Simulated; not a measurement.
Consider GaN.

```
Ga N
1.0
     2.86306    0.00000    0.00000
     0.00000   10.79250    0.00000
     0.00000    0.00000    2.88221
Ga N
4 4
Direct
  0.00000 0.65361 0.75000
  0.50000 0.15361 0.75000
  0.00000 0.34639 0.25000
  0.50000 0.84639 0.25000
  0.00000 0.14830 0.25000
  0.50000 0.64830 0.25000
  0.00000 0.85170 0.75000
  0.50000 0.35170 0.75000
```

Space group Cmcm; a cell that goes back to a database of computed crystals (as listed there, or changed since), not necessarily the ambient phase; started from the TlCl-63 prototype, which need not be the ambient phase.

Method: DFT, r2SCAN+rVV10, plane waves, PAW.

### Predict the valence pseudo-density and electron localisation function between the atoms.

Ga–N (2.14 Å): ρ at the midpoint is about 0.55 e/Å³; the ELF peaks at about 0.85 in the valence shell of N, 0.7 Å from its nucleus, and is about 0.40 at the midpoint.

### Does the calculation make it a metal, or give it a gap?

It is gapped, with a Kohn–Sham gap of 1.2 eV on the k-point mesh, an upper bound to the gap of this method.

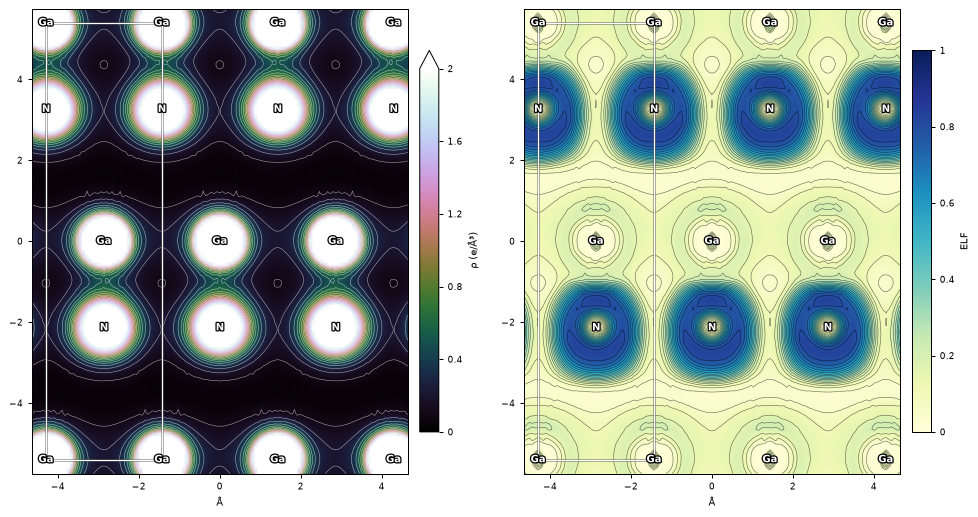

Computed valence pseudo-density and electron localisation function on the (001) plane of the conventional cell, in this order. 

Cost: the r2SCAN+rVV10 single point behind this (4 atoms in its input) needed 24 s of wall time on 2 threads of Arm Neoverse V1, with a peak memory of 0.73 GiB. Command: `dft run input.yaml --threads 2 --pin off --max-ram 2211MiB --backend cpu --events-out ev --progress --plain --runs-dir out`. The host was shared, and the program was a development build.
